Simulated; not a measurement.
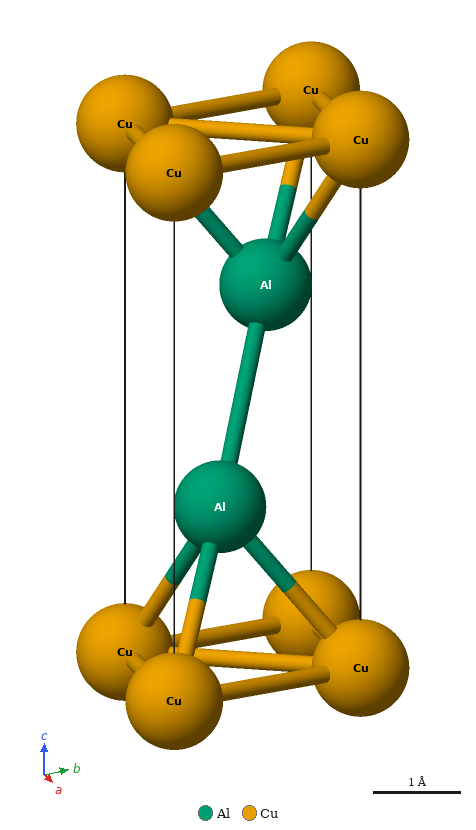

Ball-and-stick drawing of the structure, looking slightly off an axis. The conventional unit cell is outlined; an atom on or near a face, edge or corner is repeated at each equivalent position. Cell: a = 2.87 Å, b = 2.87 Å, c = 6.23 Å, α = 90.00°, β = 90.00°, γ = 120.00°.

The structure was taken from a structure type filled with these elements by a generator (whether the compound takes this form wasn't checked). Earlier steps of the study may have refined or changed the cell and positions. An electronic-structure calculation with the program was run on it.

Question: Describe the crystal.

Answer: Its composition is Al₂Cu. Space group P-3m1 (No. 164), lattice primitive hexagonal. The cell holds 3 atoms (2 Al, 1 Cu), Z = 1. Al is coordinated by nine Al and three Cu in a distorted cuboctahedral arrangement (about 2.9 Å to Al, 2.6 Å to Cu). The coordination shell of Cu holds six Al and six Cu in a distorted cuboctahedral arrangement (about 2.6 Å to Al, 2.9 Å to Cu). The bonds build a three-dimensional framework.

The numbers come from DFT r2SCAN, scalar-relativistic, plane waves, PAW, using 500 eV cutoff, an 18×18×8 k-point grid, Gaussian smearing of 0.1 eV, no spin polarisation.

Question: Does it come out as a metal, or with a gap?

Answer: No gap: in this calculation bands cross the Fermi level.

Question: List the Bader charges.

Answer: Al +0.63 e; Cu -1.26 e.

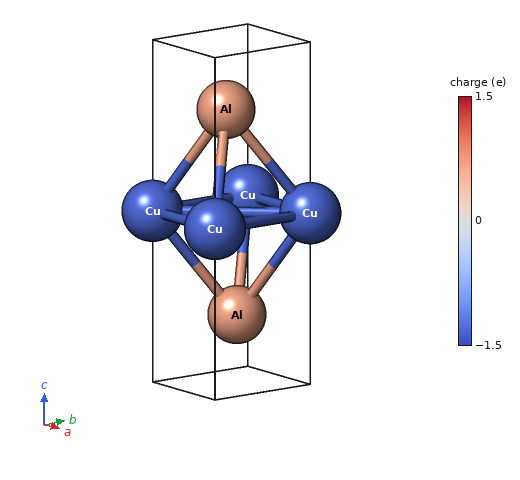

The atoms coloured by those charges. The run's cell of 3 atoms is drawn, so axes and origin can differ from the first picture.

Question: Is this an equilibrium geometry for the method given?

Answer: No. The largest force is 0.05 eV/Å, on Al. The pressure is -3.3 GPa, so the cell would contract.

The r2SCAN single point behind this (3 atoms in its input) took 98 s of wall time on one thread of Arm Neoverse V1, with a peak memory of 0.66 GiB. The command was `dft run input.yaml --threads 1 --pin off --max-ram 3072MiB --backend cpu --events-out ev --progress --plain --runs-dir out`. The host was shared with other jobs. The program was a development build.
